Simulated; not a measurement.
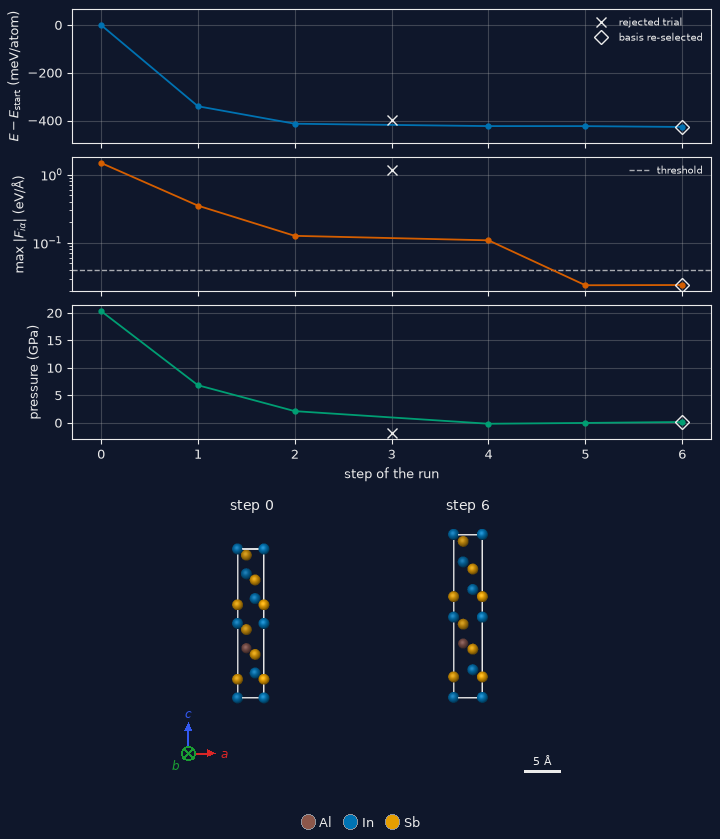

First and last geometry of a relaxation of a crystal of AlIn5Sb6 (a generated structure, set up in P3m1) (coarse preliminary run), with the history of the run. A spheres-only model of the cell of the calculation, seen along the b axis.

Theory: DFT PBE, scalar-relativistic, plane waves, PAW. Settings: plane-wave cutoff 420 eV; k-point mesh 6 × 6 × 1; occupations gaussian; smearing width 0.1 eV; no spin polarisation; cell and atoms relaxed; force threshold 0.04 eV/Å; at most 70 steps.

Did the run converge, and what did it change?

Answer. It converged. The energy falls by 427 meV per atom in 4 accepted moves (6 points after the start). The largest force component goes from 1.5 to 0.024 eV/Å. Pressure: 20.34 GPa at the start and 0.16 GPa at the end. The line search rejected the trial step at point 3 of the run, counted from 0. The SCF was repeated once at an unchanged geometry on a basis and grid sized afresh for the cell, which shifted the energy by 3.4 meV per atom at most. The largest move relative to the cell is that of a Sb atom, 0.16 Å along +c. By element the largest moves are Sb 0.16 Å, In 0.13 Å. Al stays in place. The volume changes by +30.8 %, with a = b 4.241 → 4.636 Å (+9.3 %), c 20.779 → 22.754 Å (+9.5 %). Near-neighbour distances that change, for instance: In–Sb 2.597 → 2.876 Å, In–Sb 2.597 → 2.854 Å, Al–Sb 2.597 → 2.789 Å, Al–Sb 2.597 → 2.697 Å. Among the angles between lasting bonds that change: Al–Sb–In 109.5° → 106.3°, Sb–Al–Sb 109.5° → 106.3°, Sb–Al–Sb 109.5° → 112.4°. The space group stays P3m1 (No. 156).

Timing: the PBE cell relaxation behind this (12 atoms in its input) needed 4.9 min of wall time on one thread of Intel Xeon at 2.5 GHz (Skylake/Cascade Lake), with a peak memory of 0.77 GiB. Launch command: `dft run input.yaml --threads 1 --pin off --max-ram 2560MiB --backend cpu --events-out ev --progress --plain --runs-dir out`. The host was shared, so the time is rough. The program was a development build.
